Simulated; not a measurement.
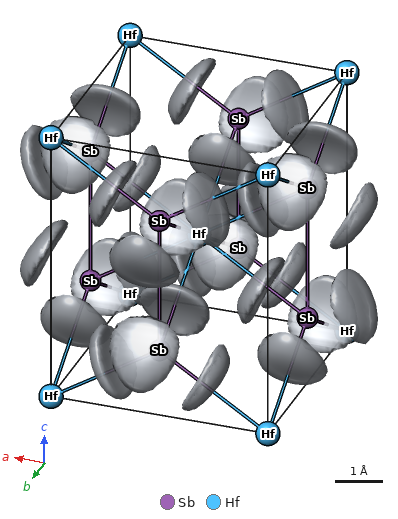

*HfSb2. Isosurface of the ELF at 0.55 (grey), seen at an oblique angle. Core shells are left out. Sticks mark near contacts.*

Space group I4/mmm; built by placing these elements on a known structure type; computed pressure about 9 GPa in this cell.

Theory: DFT, PAW plane waves, r2SCAN.

In a PAW calculation such maps are meaningful between the atoms, not at the nuclei.

```
Sb Hf
1.0
     4.93574    0.00000    0.00000
     0.00000    4.93574    0.00000
     0.00000    0.00000    6.27174
Sb Hf
4 2
Direct
  0.00000 0.50000 0.25000
  0.50000 0.00000 0.75000
  0.50000 0.00000 0.25000
  0.00000 0.50000 0.75000
  0.00000 0.00000 0.00000
  0.50000 0.50000 0.50000
```

Question: What do the ELF domains correspond to?

Answer: The ELF exceeds this value in 16 lobes of the valence shell of Sb pointing towards Hf (polar bonds), counted in one cell of 6 atoms. Any copies at cell faces, edges or corners count once. Profiles from the grid: Hf–Sb (2.92 Å): the ELF peaks at about 0.65 in the valence shell of Sb, 1.3 Å from its nucleus, and is about 0.55 at the midpoint. Sb–Sb (3.14 Å): the ELF is about 0.40 at the midpoint.

Question: Metal or insulator at this level of theory?

Answer: It has no gap at the Fermi level at this level of theory.

Time and hardware: the run behind this (3 atoms in its input) took 64 s (wall time) on one thread (processor not recorded). The program was a development build.
